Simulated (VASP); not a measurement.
Run report: GeSe, geometry relaxation (part 3 of 4)

GeSe (R3m, 2 atoms in the cell); Kohn-Sham DFT of a periodic cell, PBE with D3(BJ), VASP PAW PBE potentials, recommended, no spin polarisation (VASP 6.6.1); cutoff 600 eV, 9×9×8 k-mesh, Gaussian smearing of 0.03 eV. The structure was built on a prototype by a generator; it need not be a known phase.

Geometry of the input (Å; fractional positions):
```
1.9350  1.1172  3.3367
-1.9350  1.1172  3.3367
0.0000  -2.2343  3.3367
Ge 0.0078  0.0078  0.0078
Se 0.4712  0.4712  0.4712
```

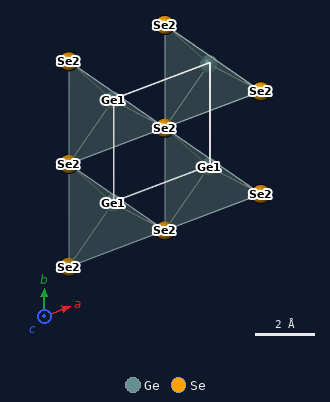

Figure 1. The geometry at step 9 of the log (polyhedral view of the reduced cell, along the c axis; polyhedra are completed across the faces of the cell; atoms are numbered from 1 in the order of the input).

## Parts of OUTCAR, continued
```
  FORCE on cell =-STRESS in cart. coord.  units (eV):
  Direction    XX          YY          ZZ          XY          YZ          ZX
  --------------------------------------------------------------------------------------
  -------------------------------------------------------------------------------------
  Total       0.17213     0.17213     0.24478    -0.00000     0.00000    -0.00000
  in kB       5.95496     5.95496     8.46824    -0.00000     0.00000    -0.00000
  external pressure =        6.79 kB  Pullay stress =        0.00 kB

 VOLUME and BASIS-vectors are now :
 -----------------------------------------------------------------------------
  energy-cutoff  :      600.00
  volume of cell :       46.31
      direct lattice vectors                 reciprocal lattice vectors
     1.980698748  1.143556955  3.407752634     0.252436167  0.145744089  0.097816177
    -1.980698748  1.143556955  3.407752634    -0.252436167  0.145744089  0.097816177
     0.000000000 -2.287113909  3.407752634     0.000000000 -0.291488178  0.097816177

 POSITION                                       TOTAL-FORCE (eV/Angst)
 -----------------------------------------------------------------------------------
      0.00000      0.00000      0.05745         0.000000      0.000000      0.042722
      0.00000      0.00000      4.83949         0.000000     -0.000000     -0.042722
 -----------------------------------------------------------------------------------
    total drift:                                0.000000      0.000000      0.001913

  FREE ENERGIE OF THE ION-ELECTRON SYSTEM (eV)
  ---------------------------------------------------
  free  energy   TOTEN  =        -9.1562734800 eV

  energy  without entropy=       -9.1562734800  energy(sigma->0) =       -9.15627348

--------------------------------------- Ionic step        3  -------------------------------------------

 number of electron      19.9999996 magnetization

------------------------ aborting loop because EDIFF is reached ----------------------------------------

 Edisp (eV)   -0.67797

 E8    (eV) :    -0.2910

  FORCE on cell =-STRESS in cart. coord.  units (eV):
  Direction    XX          YY          ZZ          XY          YZ          ZX
  --------------------------------------------------------------------------------------
  -------------------------------------------------------------------------------------
  Total       0.15397     0.15397     0.24395     0.00000    -0.00000     0.00000
  in kB       5.27071     5.27071     8.35097     0.00000    -0.00000     0.00000
  external pressure =        6.30 kB  Pullay stress =        0.00 kB

 VOLUME and BASIS-vectors are now :
 -----------------------------------------------------------------------------
  energy-cutoff  :      600.00
  volume of cell :       46.80
      direct lattice vectors                 reciprocal lattice vectors
     1.987909048  1.147719823  3.418968501     0.251520562  0.145215464  0.097495292
    -1.987909048  1.147719823  3.418968501    -0.251520562  0.145215464  0.097495292
     0.000000000 -2.295439646  3.418968501     0.000000000 -0.290430928  0.097495292

 POSITION                                       TOTAL-FORCE (eV/Angst)
 -----------------------------------------------------------------------------------
      0.00000      0.00000      0.05422         0.000000      0.000000      0.104957
      0.00000      0.00000      4.85883         0.000000      0.000000     -0.104957
 -----------------------------------------------------------------------------------
    total drift:                               -0.000000     -0.000000      0.002290

  FREE ENERGIE OF THE ION-ELECTRON SYSTEM (eV)
  ---------------------------------------------------
  free  energy   TOTEN  =        -9.1577375219 eV

  energy  without entropy=       -9.1577375219  energy(sigma->0) =       -9.15773752

[... ionic steps 4 to 24 ...]

--------------------------------------- Ionic step       25  -------------------------------------------

 number of electron      19.9999996 magnetization

------------------------ aborting loop because EDIFF is reached ----------------------------------------

 Edisp (eV)   -0.68971

 E8    (eV) :    -0.2964

  FORCE on cell =-STRESS in cart. coord.  units (eV):
  Direction    XX          YY          ZZ          XY          YZ          ZX
  --------------------------------------------------------------------------------------
  -------------------------------------------------------------------------------------
  Total       0.01640     0.01640     0.01030    -0.00000    -0.00000     0.00000
  in kB       0.54571     0.54571     0.34288    -0.00000    -0.00000     0.00000
  external pressure =        0.48 kB  Pullay stress =        0.00 kB

 VOLUME and BASIS-vectors are now :
 -----------------------------------------------------------------------------
  energy-cutoff  :      600.00
  volume of cell :       48.15
      direct lattice vectors                 reciprocal lattice vectors
     1.984549995  1.145780473  3.528948019     0.251946286  0.145461256  0.094456856
    -1.984549995  1.145780473  3.528948019    -0.251946286  0.145461256  0.094456856
     0.000000000 -2.291560946  3.528948019     0.000000000 -0.290922512  0.094456856

 POSITION                                       TOTAL-FORCE (eV/Angst)
 -----------------------------------------------------------------------------------
      0.00000      0.00000      0.09183         0.000000     -0.000000      0.010579
      0.00000      0.00000      4.97927        -0.000000      0.000000     -0.010579
 -----------------------------------------------------------------------------------
    total drift:                                0.000000     -0.000000     -0.000919

  FREE ENERGIE OF THE ION-ELECTRON SYSTEM (eV)
  ---------------------------------------------------
  free  energy   TOTEN  =        -9.1692872470 eV

  energy  without entropy=       -9.1692872470  energy(sigma->0) =       -9.16928725

--------------------------------------- Ionic step       26  -------------------------------------------

 number of electron      19.9999996 magnetization

------------------------ aborting loop because EDIFF is reached ----------------------------------------

 Edisp (eV)   -0.68972

 E8    (eV) :    -0.2964

  FORCE on cell =-STRESS in cart. coord.  units (eV):
  Direction    XX          YY          ZZ          XY          YZ          ZX
  --------------------------------------------------------------------------------------
  -------------------------------------------------------------------------------------
  Total       0.01094     0.01094     0.00366     0.00000     0.00000     0.00000
  in kB       0.36397     0.36397     0.12169     0.00000     0.00000     0.00000
  external pressure =        0.28 kB  Pullay stress =        0.00 kB

 VOLUME and BASIS-vectors are now :
 -----------------------------------------------------------------------------
  energy-cutoff  :      600.00
  volume of cell :       48.15
      direct lattice vectors                 reciprocal lattice vectors
     1.984796252  1.145922650  3.528696153     0.251915026  0.145443208  0.094463598
    -1.984796252  1.145922650  3.528696153    -0.251915026  0.145443208  0.094463598
     0.000000000 -2.291845299  3.528696153     0.000000000 -0.290886417  0.094463598

 POSITION                                       TOTAL-FORCE (eV/Angst)
 -----------------------------------------------------------------------------------
      0.00000      0.00000      0.09188         0.000000     -0.000000      0.010295
      0.00000      0.00000      4.97885        -0.000000      0.000000     -0.010295
 -----------------------------------------------------------------------------------
    total drift:                                0.000000     -0.000000     -0.000869

  FREE ENERGIE OF THE ION-ELECTRON SYSTEM (eV)
  ---------------------------------------------------
  free  energy   TOTEN  =        -9.1692910425 eV

  energy  without entropy=       -9.1692910425  energy(sigma->0) =       -9.16929104

--------------------------------------- Ionic step       27  -------------------------------------------

 number of electron      19.9999996 magnetization

 Free energy of the ion-electron system (eV)
  ---------------------------------------------------
  ext. energy  EPLUGINS =         0.00000000
  ---------------------------------------------------
  free energy    TOTEN  =        -8.47956083 eV

  energy without entropy =       -8.47956083  energy(sigma->0) =       -8.47956083

 E-fermi :   4.2991     XC(G=0):  -9.7065     alpha+bet : -9.3506

 val. band max:        4.0858501017   @ k =   0.2222   0.2222   0.3750
 cond. band min:       4.5971845902   @ k =  -0.0000  -0.0000   0.5000
 fundamental gap:      0.5113344885
 Fermi energy:         4.2990559008

 k-point     1 :       0.0000    0.0000    0.0000
  band No.  band energies     occupation
      1     -20.6051      2.00000
      2     -20.6051      2.00000
      3     -20.5921      2.00000
      4     -20.5921      2.00000
      5     -20.5888      2.00000
      6     -10.1313      2.00000
      7      -1.3400      2.00000
      8       2.0624      2.00000
      9       2.2422      2.00000
     10       2.2422      2.00000
     11       7.0890      0.00000
     12       7.9369      0.00000
     13       7.9369      0.00000
     14      11.2232      0.00000

 k-point     2 :       0.1111    0.0000    0.0000
  band No.  band energies     occupation
      1     -20.6054      2.00000
      2     -20.6045      2.00000
      3     -20.5923      2.00000
      4     -20.5923      2.00000
      5     -20.5884      2.00000
      6     -10.0195      2.00000
      7      -1.7865      2.00000
      8       1.9728      2.00000
      9       2.1904      2.00000
     10       2.5416      2.00000
     11       6.9241      0.00000
     12       7.6086      0.00000
     13       7.6681      0.00000
     14      10.6316      0.00000

 k-point     3 :       0.2222    0.0000   -0.0000
  band No.  band energies     occupation
      1     -20.6061      2.00000
      2     -20.6032      2.00000
      3     -20.5927      2.00000
      4     -20.5926      2.00000
      5     -20.5872      2.00000
      6      -9.7039      2.00000
      7      -2.7834      2.00000
      8       1.9001      2.00000
      9       2.0724      2.00000
     10       3.0347      2.00000
     11       6.2266      0.00000
     12       6.9124      0.00000
     13       7.0276      0.00000
     14      10.6235      0.00000

 k-point     4 :       0.3333    0.0000    0.0000
  band No.  band energies     occupation
      1     -20.6070      2.00000
      2     -20.6018      2.00000
      3     -20.5931      2.00000
      4     -20.5927      2.00000
      5     -20.5859      2.00000
      6      -9.2618      2.00000
      7      -3.8441      2.00000
      8       1.8857      2.00000
      9       1.9581      2.00000
     10       3.5069      2.00000
     11       5.4004      0.00000
     12       6.0734      0.00000
     13       6.4045      0.00000
     14      11.4926      0.00000

 k-point     5 :       0.4444    0.0000   -0.0000
  band No.  band energies     occupation
      1     -20.6076      2.00000
      2     -20.6010      2.00000
      3     -20.5933      2.00000
      4     -20.5927      2.00000
      5     -20.5849      2.00000
      6      -8.8902      2.00000
      7      -4.5660      2.00000
      8       1.8935      2.00000
      9       1.9084      2.00000
     10       3.9442      2.00000
     11       4.7427      0.00000
     12       5.5252      0.00000
     13       6.0461      0.00000
     14      12.8122      0.00000

 [... the levels of 18 k-points are left out ...]

 k-point    24 :       0.4444    0.4444   -0.0000
  band No.  band energies     occupation
      1     -20.6102      2.00000
      2     -20.6002      2.00000
      3     -20.5956      2.00000
      4     -20.5898      2.00000
      5     -20.5841      2.00000
      6      -8.7019      2.00000
      7      -3.3942      2.00000
      8      -0.7837      2.00000
      9       0.6970      2.00000
     10       0.7531      2.00000
     11       6.7891      0.00000
     12       9.5564      0.00000
     13      10.2493      0.00000
     14      10.6600      0.00000

 [... further k-points ...]

------------------------ aborting loop because EDIFF is reached ----------------------------------------

 Edisp (eV)   -0.68973

 E8    (eV) :    -0.2964

  FORCE on cell =-STRESS in cart. coord.  units (eV):
  Direction    XX          YY          ZZ          XY          YZ          ZX
  --------------------------------------------------------------------------------------
  -------------------------------------------------------------------------------------
  Total      -0.01483    -0.01483    -0.01300    -0.00000     0.00000    -0.00000
  in kB      -0.49321    -0.49321    -0.43237    -0.00000     0.00000    -0.00000
  external pressure =       -0.47 kB  Pullay stress =        0.00 kB

 VOLUME and BASIS-vectors are now :
 -----------------------------------------------------------------------------
  energy-cutoff  :      600.00
  volume of cell :       48.18
      direct lattice vectors                 reciprocal lattice vectors
     1.985535023  1.146349179  3.527940555     0.251821295  0.145389092  0.094483829
    -1.985535023  1.146349179  3.527940555    -0.251821295  0.145389092  0.094483829
     0.000000000 -2.292698358  3.527940555     0.000000000 -0.290778185  0.094483829

 POSITION                                       TOTAL-FORCE (eV/Angst)
 -----------------------------------------------------------------------------------
      0.00000      0.00000      0.09203         0.000000      0.000000      0.009128
      0.00000      0.00000      4.97762        -0.000000      0.000000     -0.009128
 -----------------------------------------------------------------------------------
    total drift:                                0.000000     -0.000000     -0.000822

  FREE ENERGIE OF THE ION-ELECTRON SYSTEM (eV)
  ---------------------------------------------------
  free  energy   TOTEN  =        -9.1692948778 eV

  energy  without entropy=       -9.1692948778  energy(sigma->0) =       -9.16929488

 reached required accuracy - stopping structural energy minimisation
```

## CONTCAR
```
GeSe
   1.00000000000000
     1.9855350231658440    1.1463491791610601    3.5279405550699452
    -1.9855350231658440    1.1463491791610601    3.5279405550699452
     0.0000000000000000   -2.2926983583221201    3.5279405550699452
  Ge              Se
     1     1
Direct
     0.0086951714624625    0.0086951714624625    0.0086951714624625
     0.4703048285375438    0.4703048285375438    0.4703048285375438

  0.00000000E+00  0.00000000E+00  0.00000000E+00
  0.00000000E+00  0.00000000E+00  0.00000000E+00
```

## Trajectory as extended XYZ (Å, eV, eV/Å), 27 frames, from step=0 to step=26
```
2
Lattice="1.9350 1.1172 3.3367 -1.9350 1.1172 3.3367 0.0000 -2.2343 3.3367" Properties=species:S:1:pos:R:3:forces:R:3 step=0 energy=-9.11695
Ge    0.0000    0.0000    0.0778    0.0000   0.0000  -0.4476
Se    0.0000    0.0000    4.7169    0.0000   0.0000   0.4476
2
Lattice="1.9807 1.1436 3.4078 -1.9807 1.1436 3.4078 0.0000 -2.2871 3.4078" Properties=species:S:1:pos:R:3:forces:R:3 step=1 energy=-9.15627
Ge    0.0000    0.0000    0.0575    0.0000   0.0000   0.0427
Se    0.0000    0.0000    4.8395    0.0000   0.0000  -0.0427
2
Lattice="1.9879 1.1477 3.4190 -1.9879 1.1477 3.4190 0.0000 -2.2954 3.4190" Properties=species:S:1:pos:R:3:forces:R:3 step=2 energy=-9.15774
Ge    0.0000    0.0000    0.0542    0.0000   0.0000   0.1050
Se    0.0000    0.0000    4.8588    0.0000   0.0000  -0.1050
2
Lattice="2.0023 1.1560 3.4414 -2.0023 1.1560 3.4414 0.0000 -2.3121 3.4414" Properties=species:S:1:pos:R:3:forces:R:3 step=3 energy=-9.15872
Ge    0.0000    0.0000    0.0477    0.0000   0.0000   0.1895
Se    0.0000    0.0000    4.8976    0.0000   0.0000  -0.1895
2
Lattice="1.9985 1.1539 3.4355 -1.9985 1.1539 3.4355 0.0000 -2.3077 3.4355" Properties=species:S:1:pos:R:3:forces:R:3 step=4 energy=-9.15894
Ge    0.0000    0.0000    0.0494    0.0000   0.0000   0.1710
Se    0.0000    0.0000    4.8874    0.0000   0.0000  -0.1710
2
Lattice="2.0049 1.1576 3.4548 -2.0049 1.1576 3.4548 0.0000 -2.3151 3.4548" Properties=species:S:1:pos:R:3:forces:R:3 step=5 energy=-9.16214
Ge    0.0000    0.0000    0.0576    0.0000   0.0000   0.1540
Se    0.0000    0.0000    4.9069    0.0000   0.0000  -0.1540
2
Lattice="2.0077 1.1592 3.4632 -2.0077 1.1592 3.4632 0.0000 -2.3183 3.4632" Properties=species:S:1:pos:R:3:forces:R:3 step=6 energy=-9.16245
Ge    0.0000    0.0000    0.0612    0.0000   0.0000   0.1443
Se    0.0000    0.0000    4.9154    0.0000   0.0000  -0.1443
2
Lattice="2.0056 1.1579 3.4683 -2.0056 1.1579 3.4683 0.0000 -2.3159 3.4683" Properties=species:S:1:pos:R:3:forces:R:3 step=7 energy=-9.16451
Ge    0.0000    0.0000    0.0677    0.0000   0.0000   0.1130
Se    0.0000    0.0000    4.9163    0.0000   0.0000  -0.1130
2
Lattice="2.0011 1.1553 3.4794 -2.0011 1.1553 3.4794 0.0000 -2.3106 3.4794" Properties=species:S:1:pos:R:3:forces:R:3 step=8 energy=-9.16744
Ge    0.0000    0.0000    0.0818    0.0000   0.0000   0.0343
Se    0.0000    0.0000    4.9180    0.0000   0.0000  -0.0343
2
Lattice="1.9920 1.1501 3.5014 -1.9920 1.1501 3.5014 0.0000 -2.3001 3.5014" Properties=species:S:1:pos:R:3:forces:R:3 step=9 energy=-9.16554
Ge    0.0000    0.0000    0.1101    0.0000   0.0000  -0.1664
Se    0.0000    0.0000    4.9214    0.0000   0.0000   0.1664
2
Lattice="1.9982 1.1537 3.4862 -1.9982 1.1537 3.4862 0.0000 -2.3074 3.4862" Properties=species:S:1:pos:R:3:forces:R:3 step=10 energy=-9.16806
Ge    0.0000    0.0000    0.0907    0.0000   0.0000  -0.0217
Se    0.0000    0.0000    4.9190    0.0000   0.0000   0.0217
2
Lattice="1.9980 1.1535 3.4868 -1.9980 1.1535 3.4868 0.0000 -2.3071 3.4868" Properties=species:S:1:pos:R:3:forces:R:3 step=11 energy=-9.16806
Ge    0.0000    0.0000    0.0915    0.0000   0.0000  -0.0276
Se    0.0000    0.0000    4.9191    0.0000   0.0000   0.0276
2
Lattice="1.9946 1.1516 3.4932 -1.9946 1.1516 3.4932 0.0000 -2.3032 3.4932" Properties=species:S:1:pos:R:3:forces:R:3 step=12 energy=-9.16853
Ge    0.0000    0.0000    0.0912    0.0000   0.0000  -0.0201
Se    0.0000    0.0000    4.9286    0.0000   0.0000   0.0201
2
Lattice="1.9916 1.1499 3.4990 -1.9916 1.1499 3.4990 0.0000 -2.2997 3.4990" Properties=species:S:1:pos:R:3:forces:R:3 step=13 energy=-9.16880
Ge    0.0000    0.0000    0.0909    0.0000   0.0000  -0.0139
Se    0.0000    0.0000    4.9371    0.0000   0.0000   0.0139
2
Lattice="1.9856 1.1464 3.5105 -1.9856 1.1464 3.5105 0.0000 -2.2928 3.5105" Properties=species:S:1:pos:R:3:forces:R:3 step=14 energy=-9.16894
Ge    0.0000    0.0000    0.0904    0.0000   0.0000  -0.0016
Se    0.0000    0.0000    4.9542    0.0000   0.0000   0.0016
2
Lattice="1.9877 1.1476 3.5066 -1.9877 1.1476 3.5066 0.0000 -2.2951 3.5066" Properties=species:S:1:pos:R:3:forces:R:3 step=15 energy=-9.16895
Ge    0.0000    0.0000    0.0905    0.0000   0.0000  -0.0064
Se    0.0000    0.0000    4.9484    0.0000   0.0000   0.0064
2
Lattice="1.9874 1.1474 3.5195 -1.9874 1.1474 3.5195 0.0000 -2.2948 3.5195" Properties=species:S:1:pos:R:3:forces:R:3 step=16 energy=-9.16923
Ge    0.0000    0.0000    0.0903    0.0000   0.0000   0.0134
Se    0.0000    0.0000    4.9671    0.0000   0.0000  -0.0134
2
Lattice="1.9874 1.1474 3.5188 -1.9874 1.1474 3.5188 0.0000 -2.2948 3.5188" Properties=species:S:1:pos:R:3:forces:R:3 step=17 energy=-9.16923
Ge    0.0000    0.0000    0.0903    0.0000   0.0000   0.0116
Se    0.0000    0.0000    4.9663    0.0000   0.0000  -0.0116
2
Lattice="1.9874 1.1474 3.5192 -1.9874 1.1474 3.5192 0.0000 -2.2948 3.5192" Properties=species:S:1:pos:R:3:forces:R:3 step=18 energy=-9.16923
Ge    0.0000    0.0000    0.0903    0.0000   0.0000   0.0129
Se    0.0000    0.0000    4.9668    0.0000   0.0000  -0.0129
```

Time and hardware: the PBE+D3(BJ) cell relaxation behind this (2 atoms in its input) needed 7.9 min of wall time on one MPI rank of Intel Xeon 6975P-C (Granite Rapids). Launch command: `mpirun -np 1 vasp_std > vasp.out`. The host was shared with other jobs.
